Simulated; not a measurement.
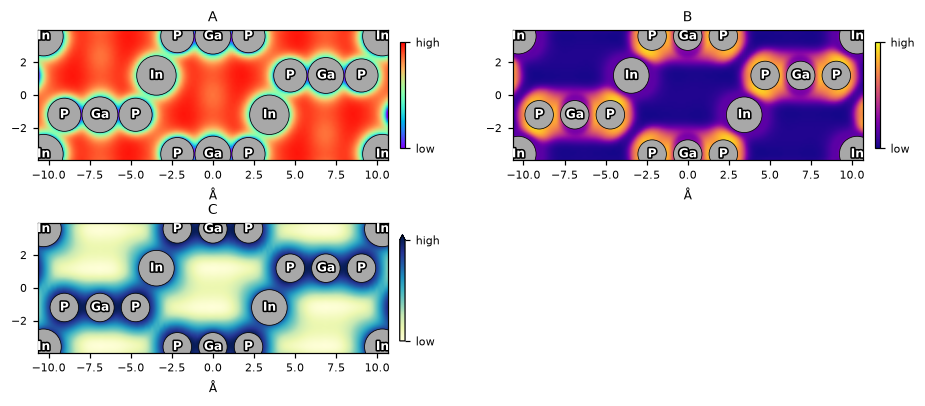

InGaP$_{2}$: 3 fields on the (110) plane of the conventional cell, with unlabelled colour scales. Grey discs cover the atomic cores.

Space group R-3m; a cell that goes back to a database of computed crystals (as listed there, or changed since), not necessarily the ambient phase; started from the AlCuO2-166 prototype, which need not be the ambient phase.

All numbers below come from an electronic-structure code, DFT, r2SCAN+rVV10, plane waves, PAW.

> The panels show electron localisation function, electrostatic potential energy of an electron and valence pseudo-density in some order. Assign them.

Panel A: electrostatic potential energy of an electron (low next to the atoms, rising into the space between them). Panel B: electron localisation function. Panel C: valence pseudo-density. From the grid: In–P (2.71 Å): ρ at the midpoint is about 0.33 e/Å³; the ELF peaks at about 0.90 in the valence shell of P, 0.9 Å from its nucleus, and is about 0.50 at the midpoint.

Timing: the r2SCAN+rVV10 relaxation behind this (4 atoms in its input) took 68 s of wall time on 2 threads of Arm Neoverse V1, with a peak memory of 0.83 GiB. The host was shared with other jobs. The program was a development build.
